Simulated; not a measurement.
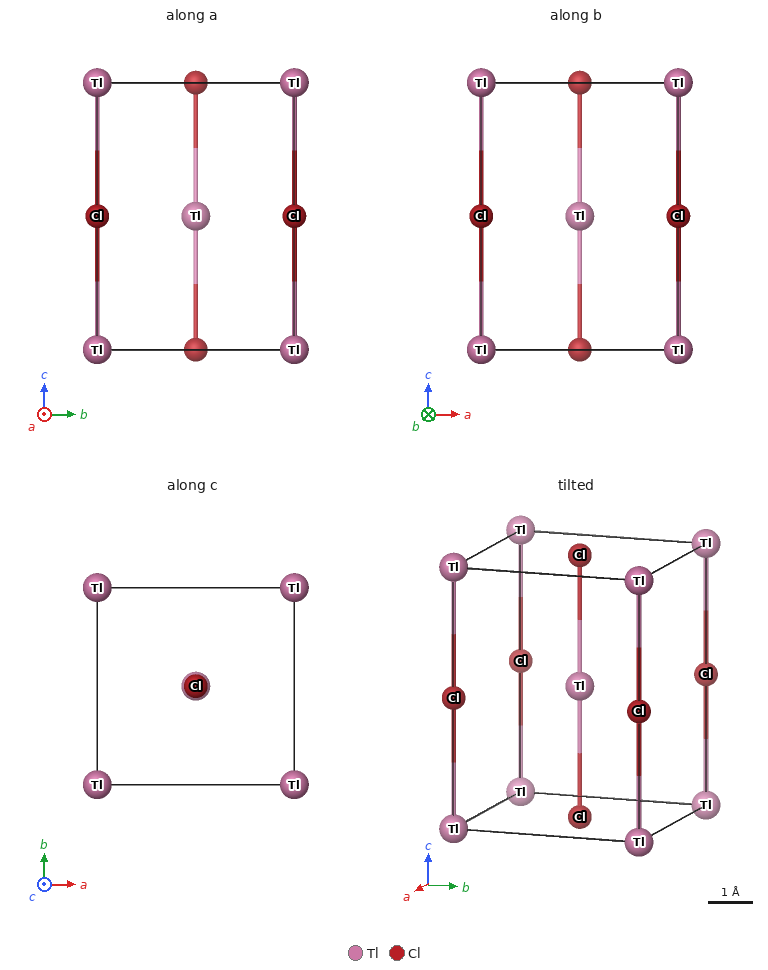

An orthographic ball-and-stick view of the structure, along the a axis, along the b axis, along the c axis and slightly off an axis. The conventional unit cell is outlined; an atom on or near a face, edge or corner is repeated at each equivalent position.

Lattice parameters: a = 4.5486 Å, b = 4.5486 Å, c = 6.1625 Å, α = 90.000°, β = 90.000°, γ = 90.000°.

Express the structure as a CIF in P1 with every atom of the cell.

Answer.
```cif
data_structure
_symmetry_space_group_name_H-M 'P 1'
_symmetry_Int_Tables_number 1
_cell_length_a 4.5486
_cell_length_b 4.5486
_cell_length_c 6.1625
_cell_angle_alpha 90.000
_cell_angle_beta 90.000
_cell_angle_gamma 90.000
_cell_volume 127.50
loop_
_atom_site_label
_atom_site_type_symbol
_atom_site_fract_x
_atom_site_fract_y
_atom_site_fract_z
_atom_site_occupancy
Tl1 Tl 0.0000 0.0000 0.0000 1
Cl1 Cl 0.0000 0.0000 0.5000 1
Tl2 Tl 0.5000 0.5000 0.5000 1
Cl2 Cl 0.5000 0.5000 0.0000 1
```

Starting structure: a structure type filled with these elements by a generator (whether the compound takes this form wasn't checked). The cell was then strained or its atoms displaced on purpose. It went into a calculation with the program.

Timing: the r2SCAN single point behind this (2 atoms in its input) took 2.9 s of wall time on 4 threads (processor not recorded). The program was a development build.
